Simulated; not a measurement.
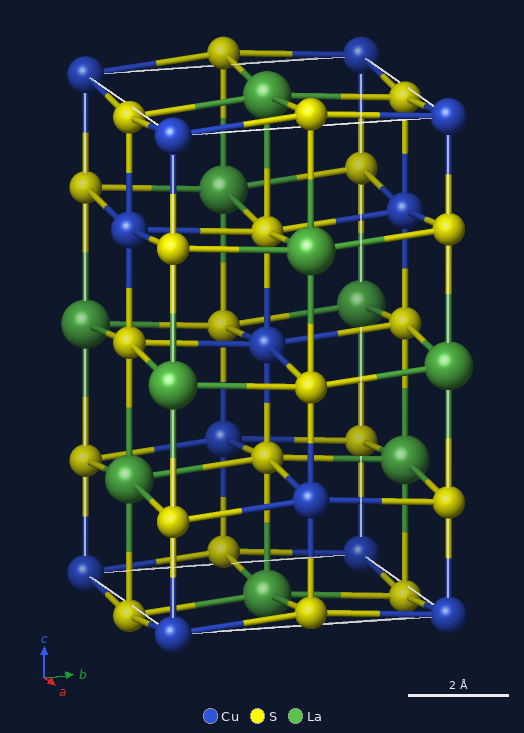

Crystal structure, ball-and-stick style, seen slightly off an axis. The wireframe shows the conventional unit cell.

LaCuS2, space group I4_1/amd (No. 141), a = 5.80 Å, b = 5.80 Å, c = 10.26 Å, α = 90.00°, β = 90.00°, γ = 90.00°.

Electronic-structure method: unnamed code, DFT, r2SCAN+rVV10, plane waves, PAW. Parameters: a basis cut at 500 eV, k-points about 0.19 Å⁻¹ apart, Fermi-Dirac smearing of 0.03 eV, no spin polarisation.

Question: How large a gap does the method give, if there is one?

Answer: A semiconductor at this level, with a gap of 0.68 eV, indirect; the smallest direct gap is 1.05 eV.

Question: What pressure does the calculation give for this cell?

Answer: The computed pressure is 0.0 GPa, close to zero.

Source of the structure: a structure type filled with these elements by a generator (whether the compound takes this form wasn't checked). Earlier steps of the study may have refined or changed the cell and positions. The program was used for an electronic-structure calculation on it.

The r2SCAN+rVV10 single point behind this (8 atoms in its input) took 35 s on 4 threads of Arm Neoverse V1, with a peak memory of 1.5 GiB. Launch command: `dft run input.yaml --threads 4 --pin off --max-ram 4608MiB --backend cpu --events-out ev --progress --plain --runs-dir out`. The host was shared with other jobs. The program was a development build.
